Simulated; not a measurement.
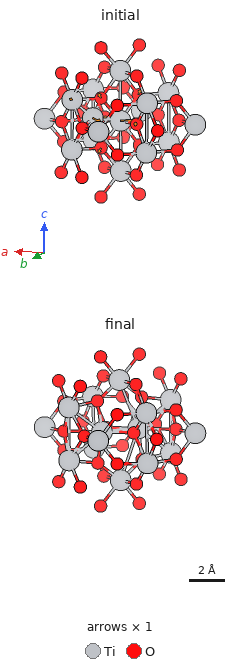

The structure of a defect cell of composition Ti25O48 before (top) and after (bottom) a relaxation, at one scale. The orange arrows give the displacements, at their true length.

Style: ball-and-stick. Shown: the atoms within 5.0 Å of the atom that moves most (axes of the cell of the calculation (origin shifted)), from a free direction.

These are results of DFT, PBEsol, PAW, plane waves, not measurements. Settings: plane-wave cutoff 420 eV; k-point mesh 1 × 1 × 1; mesh shifted by (0.25, 0.25, 0.25); collinear spin; atoms relaxed in a fixed cell; force threshold 0.03 eV/Å; at most 80 steps.

Question: Summarise the run.

Answer: The largest move is that of a Ti atom, 1.19 Å along [−1 −1 0]. By element the largest moves are Ti 1.19 Å, O 0.45 Å. The cell doesn't change. Near-neighbour distances that change, for instance: O–Ti 1.931 → 3.245 Å, O–Ti 1.992 → 3.268 Å, O–Ti 3.489 → 2.229 Å, O–Ti 3.458 → 2.216 Å. New near contacts form, among them: O–Ti (2.71 → 2.05 Å), O–Ti (2.76 → 2.07 Å), O–Ti (3.46 → 2.22 Å), O–Ti (3.49 → 2.23 Å). Near contacts open, among them: O–Ti (1.93 → 3.24 Å), O–Ti (1.99 → 3.27 Å). Bond angles that change, for instance: Ti–O–Ti 165.4° → 119.3°, Ti–O–Ti 129.5° → 89.3°, Ti–O–Ti 129.4° → 90.9°. Over 15 accepted moves (19 points after the start) the energy falls by 17.811 eV per cell of the calculation. Largest force component: 41 eV/Å at the start, 0.022 eV/Å at the end. The line search rejected the trial steps at points 10, 12, 15, 17 of the run, counted from 0. The program noted that the starting moments weren't kept.

The PBEsol relaxation behind this (73 atoms in its input) took 37 s of wall time on one NVIDIA GB200 GPU, with 8 threads of Arm Neoverse V2. Launch command: `dft run in.yaml --threads 8 --pin off --max-ram 118750MiB --runs-dir r --events-out ev --progress --plain --backend cuda --devices 0, --max-vram 170GiB`. The host was shared, so the time is rough. The program was a development build.
